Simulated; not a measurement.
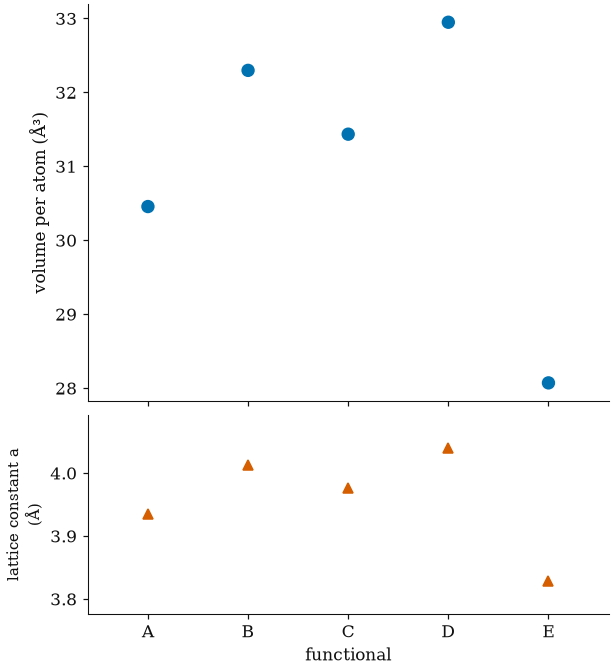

The plot gives the computed volume per atom by functional, with the lattice constant a below, for KBr. The labels are replaced by letters. In alphabetical order the cases are: HSE06; LDA; PBE; PBEsol; r2SCAN.

Calculation: relaxed lattice of one prototype by several density functionals, zero stress, symmetry kept, spin-unpolarised plane waves.

prototype CsCl; atoms in cell 2; periodic directions 3.

Q: Which letter stands for which functional?

A: A: PBEsol (30.5 Å³); B: HSE06 (32.3 Å³); C: r2SCAN (31.4 Å³); D: PBE (32.9 Å³); E: LDA (28.1 Å³).

Cost: 5 timed runs behind this (inputs of 2 atoms) took 5.4 to 71 s of wall time each (median 7.5 s), on 2 threads (processor not recorded). The program was a development build.
